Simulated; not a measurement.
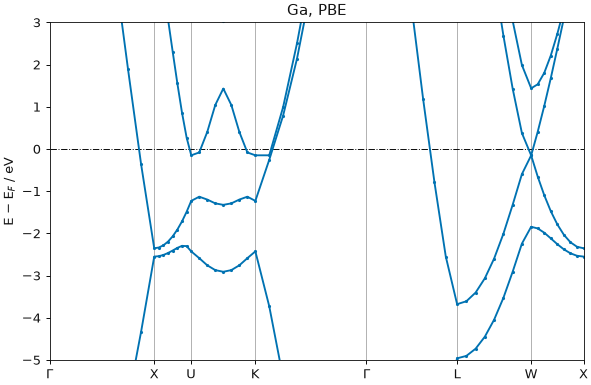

Band structure of Ga, space group Fm-3m (No. 225), 1 atom in the cell, a structure borrowed from another compound. DFT with PBE, PAW plane waves, no spin polarisation, 13×13×13 k mesh, 420 eV cutoff. Energies are counted from the Fermi level. The path runs straight from each named point to the next.

A metal: 2 bands cross the Fermi level along this path. Bands cross the Fermi level on every line of the path.

The structure was built from a prototype or by substitution, so it need not be a known phase.

The run behind this took 4.3 s on one thread (processor not recorded). The program was a development build.
